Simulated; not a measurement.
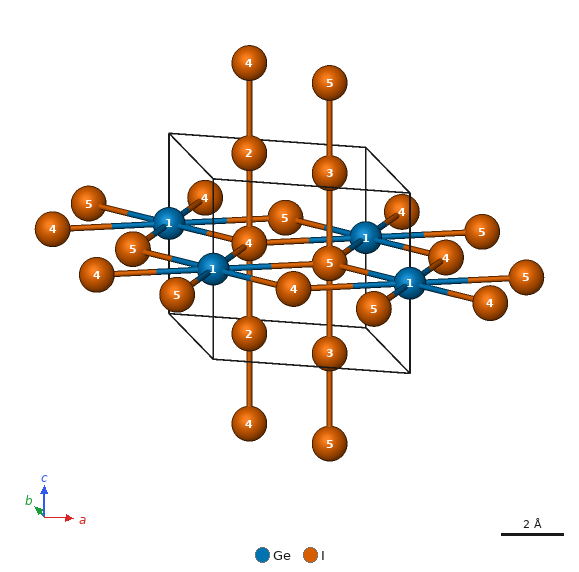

This is the input geometry for a relaxation of crystalline GeI$_{4}$ (a generated structure, set up in P6/mmm). Style: ball-and-stick. Shown: the cell of the calculation, slightly off an axis.

The calculation used DFT PBE, scalar-relativistic, plane waves, PAW.

Input file:
```yaml
crystal:
  lattice:
    - [6.7040222198, 0.0, 0.0]
    - [-3.3520111099, 5.8058535498, 0.0]
    - [0.0, 0.0, 6.0130413577]
  atoms:
    - { symbol: Ge, position: [0.0, 0.0, 0.5] }
    - { symbol: I, position: [0.3333333333, 0.6666666667, 0.0] }
    - { symbol: I, position: [0.6666666667, 0.3333333333, 0.0] }
    - { symbol: I, position: [0.3333333333, 0.6666666667, 0.5] }
    - { symbol: I, position: [0.6666666667, 0.3333333333, 0.5] }
basis:
  ecutwfc: 420
kpoints:
  mp_grid: { grid: [6, 6, 6] }
hamiltonian:
  xc: pbe
scf:
  occupations: { method: gaussian, width: 0.1 }
output:
  forces: true
  stress: true
  eigenvalues: true
  write_density: true
  write_potential: true
  elf: true
  volumetric_format: npy
relax:
  adjacent_minimum: "off"
  f_tol: 0.01
  max_steps: 80
  cell: { stress_tol: 0.05 }
```

Command:
```bash
dft run input.yaml --threads 1 --pin off --max-ram 2560MiB --backend cpu --events-out ev --progress --plain --runs-dir out
```

### What does the optimiser find from here?

No atom moves by more than 0.005 Å relative to the cell. Cell: a = b 6.704 → 6.161 Å (−8.1 %), c 6.013 → 6.397 Å (+6.4 %). Volume −10.2 %. Among the contacts that change: Ge1–I4 3.871 → 3.557 Å, I2–I3 3.871 → 3.557 Å, I2–I4 3.007 → 3.198 Å. The space group stays P6/mmm (No. 191). The energy falls by 85.4 meV per atom in 4 accepted moves (5 points after the start). All forces vanish by symmetry, so only the cell relaxes. Pressure: 0.23 GPa at the start and −0.01 GPa at the end. The SCF was repeated once at an unchanged geometry on a basis and grid sized afresh for the cell, which shifted the energy by 0.3 meV per atom at most.

History of the run:

```json
{"step": "0", "E − E(0), meV/atom": "0.00", "pressure, GPa": "0.23", "volume, Å³/atom": "46.809", "note": ""}
{"step": "1", "E − E(0), meV/atom": "-41.88", "pressure, GPa": "-0.46", "volume, Å³/atom": "46.182", "note": ""}
{"step": "2", "E − E(0), meV/atom": "-84.37", "pressure, GPa": "-0.23", "volume, Å³/atom": "42.844", "note": ""}
{"step": "3", "E − E(0), meV/atom": "-85.42", "pressure, GPa": "0.13", "volume, Å³/atom": "41.670", "note": ""}
{"step": "4", "E − E(0), meV/atom": "-85.71", "pressure, GPa": "-0.01", "volume, Å³/atom": "42.055", "note": ""}
{"step": "5", "E − E(0), meV/atom": "-85.36", "pressure, GPa": "-0.01", "volume, Å³/atom": "42.055", "note": "same geometry, new basis"}
```

Final geometry:

```
CELL_PARAMETERS angstrom
6.16092 0.00000 0.00000
-3.08046 5.33551 0.00000
0.00000 0.00000 6.39679
ATOMIC_POSITIONS crystal
Ge 0.00000 0.00000 0.50000
I 0.33333 0.66667 0.00000
I 0.66667 0.33333 0.00000
I 0.33333 0.66667 0.50000
I 0.66667 0.33333 0.50000
```

After the run, drawn alike:

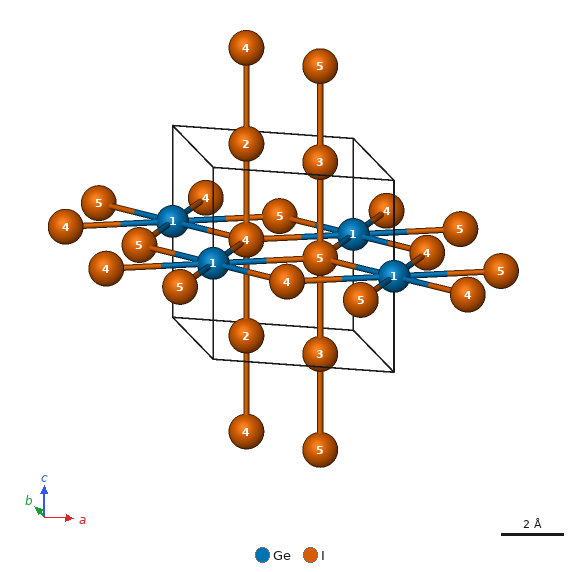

Run time: a run of the PBE cell relaxation behind this (5 atoms in its input) took 2 min of wall time on one thread of Intel Xeon 6975P-C (Granite Rapids), with a peak memory of 0.77 GiB. The host was shared, so the time is rough. The program was a development build.
